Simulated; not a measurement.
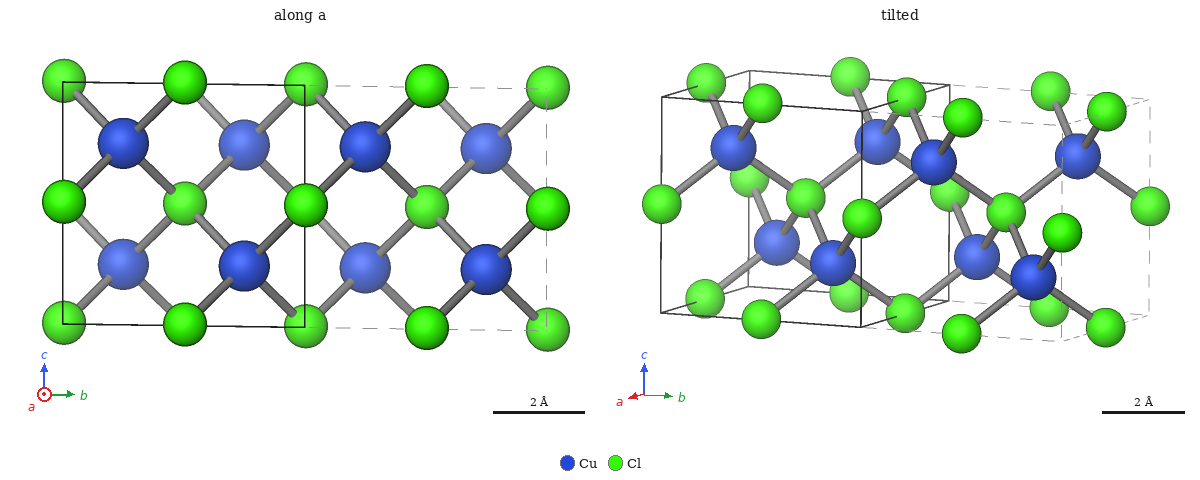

A ball-and-stick rendering, viewed along the a axis and slightly off an axis. Solid lines give the drawn cell (a repeat of the simulation cell), repeated here 1×2×1 times.

CuCl, a = 5.32 Å, b = 5.32 Å, c = 5.32 Å, α = 90.81°, β = 90.81°, γ = 90.81°.

Theory: DFT, r2SCAN, plane waves, PAW. Numerical settings: a plane-wave cutoff of 500 eV, k-points about 0.25 Å⁻¹ apart, no spin polarisation.

How large a gap does the method give, if there is one?

A semiconductor at this level, with a gap of 1.00 eV, direct.

What pressure does the calculation give for this cell?

The computed pressure is 1.2 GPa (compressed: it would expand).

The model was built from a structure type filled with these elements by a generator (whether the compound takes this form wasn't checked). The cell was then strained or its atoms displaced on purpose. It went into a calculation with the program.

Timing: the r2SCAN single point behind this (2 atoms in its input) took 3.2 s of wall time on 4 threads (processor not recorded). Launch command: `dft run input.yaml --threads 4 --pin off --max-ram 3686MiB --backend cpu --events-out ev --progress --plain --runs-dir out`. The program was a development build.
